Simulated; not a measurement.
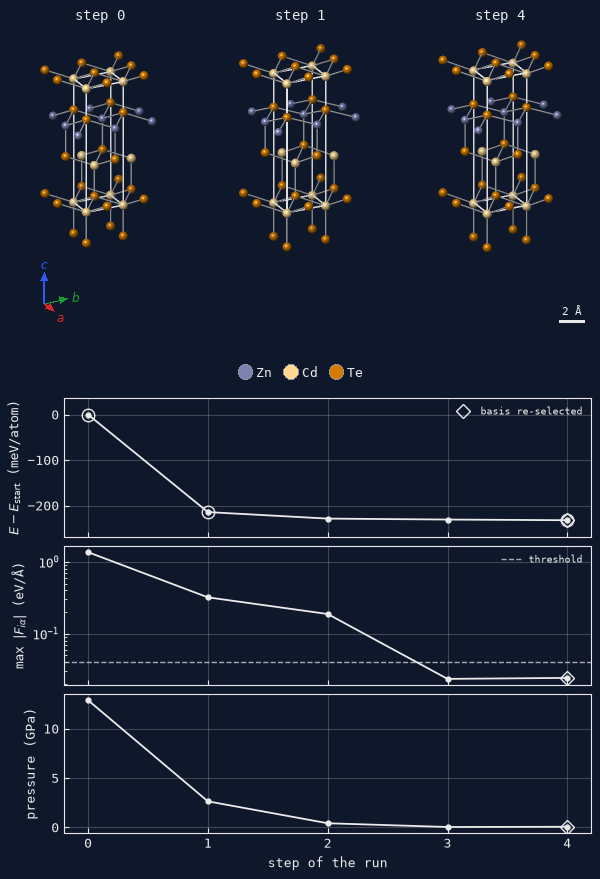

Frames of a relaxation of crystalline ZnCd2Te3 (a generated structure, set up in P3m1) (coarse preliminary run), marked on the history of the run. The picture is a ball-and-stick view of the cell of the calculation, seen slightly off an axis.

These are results of DFT PBE, scalar-relativistic, plane waves, PAW, not measurements.

Input
```yaml
crystal:
  lattice:
    - [4.28034644, 0.0, 0.0]
    - [-2.14017322, 3.70688876, 0.0]
    - [0.0, 0.0, 10.48466471]
  atoms:
    - { symbol: Zn, position: [0.33333333, 0.66666667, 0.66666667] }
    - { symbol: Cd, position: [0.0, 0.0, 0.0] }
    - { symbol: Cd, position: [0.66666667, 0.33333333, 0.33333333] }
    - { symbol: Te, position: [0.66666667, 0.33333333, 0.08333333] }
    - { symbol: Te, position: [0.33333333, 0.66666667, 0.41666667] }
    - { symbol: Te, position: [0.0, 0.0, 0.75] }
basis:
  ecutwfc: 420
kpoints:
  mp_grid: { grid: [6, 6, 2] }
hamiltonian:
  xc: pbe
scf:
  occupations: { method: gaussian, width: 0.1 }
  lower_state_search: "off"
output:
  forces: true
  stress: true
  eigenvalues: true
relax:
  adjacent_minimum: "off"
  f_tol: 0.04
  max_steps: 70
  cell: { stress_tol: 0.4 }
```

Run as
```bash
dft run input.yaml --threads 1 --pin off --max-ram 2560MiB --backend cpu --events-out ev --progress --plain --runs-dir out
```

**What happens along the run?**

Over 3 accepted moves (4 points after the start) the energy falls by 232 meV per atom. The largest force component goes from 1.4 to 0.024 eV/Å. The pressure goes from 12.89 to 0.07 GPa. At 1 point the geometry stayed and the basis and grid were re-selected for the new cell (energy shift of 1.5 meV per atom at most each time). The atom that moves furthest relative to the cell is Te5 (0.15 Å along +c). Largest moves by element: Te 0.15 Å, Cd 0.09 Å, Zn 0.01 Å. The volume changes by +22.2 %, with a = b 4.280 → 4.568 Å (+6.7 %), c 10.485 → 11.253 Å (+7.3 %). Among the contacts that change: Cd2–Te6 2.621 → 2.856 Å, Cd2–Te4 2.621 → 2.836 Å, Cd3–Te5 2.621 → 2.834 Å, Zn1–Te6 2.621 → 2.754 Å. Among the angles between lasting bonds that change: Zn1–Te6–Cd2 109.5° → 106.7°, Te5–Zn1–Te6 109.5° → 106.7°, Zn1–Te6–Zn1 109.5° → 112.1°. The space group stays P3m1 (No. 156). Cost: 75 s on 1 thread of Arm Neoverse V2, with other jobs on the host, peak memory 0.49 GiB. From step 0 to 1: Te atoms move most (0.15 Å), volume +15.3 %, energy −214 meV per atom. From step 1 to 4: Cd2 moves most (0.04 Å), volume +6.0 %, energy −17.9 meV per atom.

```json
{"step": "0", "E − E(0), meV/atom": "0.00", "largest force component, eV/Å": "1.3626", "pressure, GPa": "12.89", "volume, Å³/atom": "27.726", "note": ""}
{"step": "1", "E − E(0), meV/atom": "-214.11", "largest force component, eV/Å": "0.3209", "pressure, GPa": "2.64", "volume, Å³/atom": "31.963", "note": ""}
{"step": "2", "E − E(0), meV/atom": "-228.42", "largest force component, eV/Å": "0.1883", "pressure, GPa": "0.42", "volume, Å³/atom": "33.627", "note": ""}
{"step": "3", "E − E(0), meV/atom": "-230.50", "largest force component, eV/Å": "0.0236", "pressure, GPa": "0.04", "volume, Å³/atom": "33.890", "note": ""}
{"step": "4", "E − E(0), meV/atom": "-231.97", "largest force component, eV/Å": "0.0244", "pressure, GPa": "0.07", "volume, Å³/atom": "33.890", "note": "same geometry, new basis"}
```
